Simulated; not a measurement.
## Energy of Cu along an even scaling of the cell

System: Cu (P6₃/mmc, 2 atoms in the cell).
Method: DFT, revPBE, plane waves (420 eV) with PAW, scalar-relativistic, no spin polarisation.

The 5 runs differ only in the geometry, by an even scaling of the cell at fixed fractional positions.

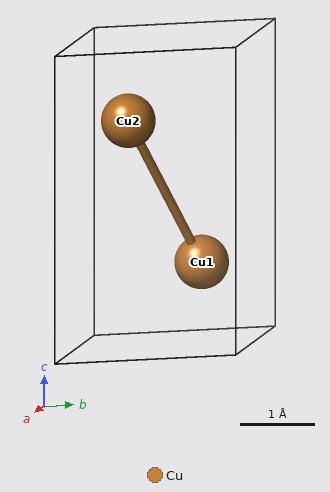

Figure 1. The structure of run 3 (ball-and-stick view of the cell of the calculation, seen slightly off an axis; atoms are numbered from 1 in the order of the input).

### Input of run 3
```yaml
crystal:
  lattice:
    - [2.5883303632, 0.0, 0.0]
    - [-1.2941651816, 2.241559848, 0.0]
    - [0.0, 0.0, 4.2375839915]
  atoms:
    - { symbol: Cu, position: [0.3333333333, 0.6666666667, 0.25] }
    - { symbol: Cu, position: [0.6666666667, 0.3333333333, 0.75] }
hamiltonian:
  xc: revpbe
  pseudopotentials:
    kind: paw
    paw:
      Cu: "pseudopotentials/Cu.paw"
basis:
  ecutwfc: 420
  fft_grid_basis: typed
kpoints:
  mp_grid: { grid: [16, 16, 9], shift: [0, 0, 0] }
magnetization:
  spin_polarized: false
scf:
  occupations: { method: fermi_dirac, width: 0.1 }
  lower_state_search: "off"
output:
  stress: true
  write_density: true
  write_potential: true
  elf: true
  volumetric_format: npy
```

Lattice vectors (Å) and fractional positions of run 3:
```
   2.588330    0.000000    0.000000
  -1.294165    2.241560    0.000000
   0.000000    0.000000    4.237584
Cu  0.333333  0.666667  0.250000
Cu  0.666667  0.333333  0.750000
```

Run 4 differs from it as follows:
```diff
-    - [2.5883303632, 0.0, 0.0]
-    - [-1.2941651816, 2.241559848, 0.0]
-    - [0.0, 0.0, 4.2375839915]
+    - [2.6555895979, 0.0, 0.0]
+    - [-1.327794799, 2.2998080538, 0.0]
+    - [0.0, 0.0, 4.3477000184]
```

### Results, with one run withheld

| run | volume per atom (Å³) | free energy per atom, from the lowest run given (meV) | pressure (GPa) |
| --- | --- | --- | --- |
| 1 | 10.818 | 90.18 | 22.35 |
| 2 | 11.310 | 36.50 | 13.01 |
| 3 | 12.293 | 0.00 | −0.06 |
| 4 | 13.276 | ? | ? |
| 5 | 13.768 | 56.17 | −10.82 |

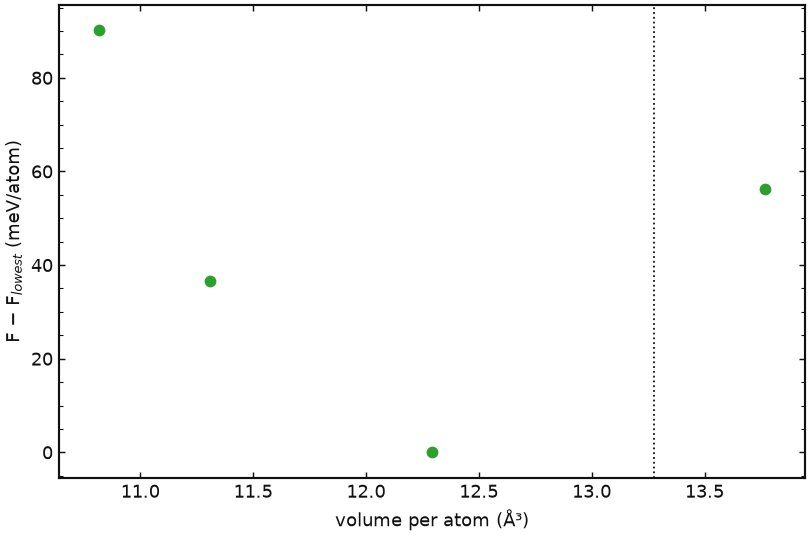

Figure 2. Free energy per atom of the runs given; the dotted line marks run 4.

What should run 4 give?

A quadratic polynomial in V^(−2/3) (the Birch–Murnaghan form), fitted to the 4 runs given, misses them by at most 0.80 meV per atom. With x = V^(−2/3) − 0.19118 Å⁻², it reads F = 3.7146 + 2311.4 x + 3.1503e+05 x² (meV per atom). At run 4 it gives 25.88 meV per atom, and the run itself gives 26.99. The slope of the fit gives a pressure −dF/dV of −8.28 GPa there, and the run prints −8.08 GPa. The two needn't agree exactly: the fit is approximate, and the printed stress carries an error of its own. The fit has its minimum at 12.316 Å³ per atom, where V d²F/dV² gives 128 GPa. Cell shape and fractional positions are held, so this is the stiffness under even scaling; the relaxed bulk modulus wasn't computed.

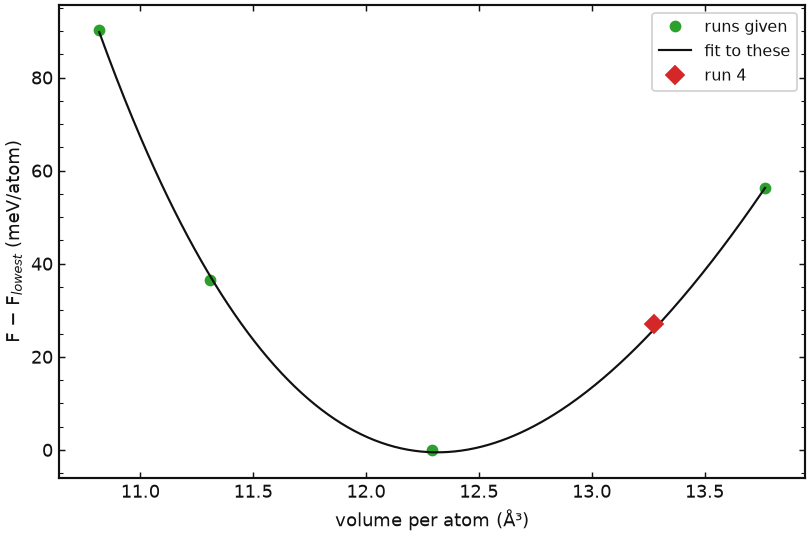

Figure 3. The fit and the withheld run.

### Output, shortened to warnings, some set-up lines, iterations and results (run 4)
```
Basis set: ecut = 420 eV, 549 PW (Γ)
Symmetry: 24 space group operations
k-points: 150 of 2304
Initial density: superposition of atomic densities (neutral atoms: chi_scale 0, normalization atom), corrected by the library's trained network
[...]
SCF iter   1: F=—  HF=-13257.689145 eV  |F-HF|=—  |Δ(HF+E_count)|=         —  Δρ=6.64e-3  dr2=5.90e-3  ethr=1.77e-3  ⟨swp⟩=4.6  Hψ=12625  notcnv=0
SCF iter   2: F=—  HF=-13257.688318 eV  |F-HF|=—  |Δ(HF+E_count)|=   8.27e-4  Δρ=1.10e-3  dr2=1.54e-4  ethr=1.55e-5  ⟨swp⟩=2.4  Hψ=6401  notcnv=0
SCF iter   3: F=—  HF=-13257.688342 eV  |F-HF|=—  |Δ(HF+E_count)|=   2.36e-5  Δρ=8.35e-4  dr2=1.02e-4  ethr=4.06e-7  ⟨swp⟩=2.4  Hψ=5649  notcnv=0
SCF iter   4: F=—  HF=-13257.688344 eV  |F-HF|=—  |Δ(HF+E_count)|=   2.21e-6  Δρ=1.00e-4  dr2=1.60e-6  ethr=2.68e-7  ⟨swp⟩=2.3  Hψ=4580  notcnv=0
SCF iter   5: F=—  HF=-13257.688348 eV  |F-HF|=—  |Δ(HF+E_count)|=   3.93e-6  Δρ=3.93e-5  dr2=3.08e-7  ethr=4.22e-9  ⟨swp⟩=2.0  Hψ=5228  notcnv=0
SCF iter   6: F=-13257.688348 eV  HF=-13257.688348 eV  |F-HF|=1.04e-8  |Δ(HF+E_count)|=   1.09e-7  Δρ=8.06e-6  dr2=1.66e-8  ethr=2.63e-10  ⟨swp⟩=8.0  Hψ=22634  notcnv=0
SCF 1 converged in 6 iterations: F = -13257.688348 eV  dr2 = 1.66e-8
SCF converged after 6 iterations
Free energy (F): -13257.688348 eV
Harris-Foulkes:  -13257.688348 eV  (|F-HF|=1.04e-8)
Internal energy: -13257.665315 eV  (E = F + TS)
E sigma→0 (E₀):  -13257.676831 eV
Entropy (-TS):   -0.023034 eV (-11.517 meV/atom)
Fermi energy:    14.493059 eV
--- Per-component energies (eV) ---
  E_band       = -793.981514
  E_kinetic    = 596.981526
  E_local      = -8529.725633  (includes V_loc(G=0)·N_el)
  E_nonlocal   = 782.792451
  E_hartree    = 3747.046435
  E_xc         = -177.218374
  E_vxc        = -228.276838  (∫ρ·V_xc dr)
  E_paw        = -3337.021788  (= ΣΔE_a)
  E_vpaw       = -909.849997  (= ΣTr[D̂ρ^β])
  E_aug_tail   = 0.000504  (compensation charges beyond the density's cutoff)
  E_ewald      = -6340.460529
  E_core_change = -0.059906  (= ΣΔE_core)
  E_smearing   = -0.023034  (= −TS)
  E_closure    = -0.000000  (closes the sum)
  Σ components = -13257.688348   (vs F -13257.688348, Δ=0.00e0)
--- Stress (GPa, compression-positive) ---
       -8.066821      -0.000000      -0.000000
       -0.000000      -8.066821      -0.000000
       -0.000000      -0.000000      -8.112959
  P = ⅓ Tr σ = -8.0822 GPa (-80.822 kbar)
```

Timing: 5 timed runs behind this (revPBE equation of state; inputs of 2 atoms) took 2.1 to 3.5 s of wall time each (median 2.8 s), on 2 threads (processor not recorded). The program was a development build.
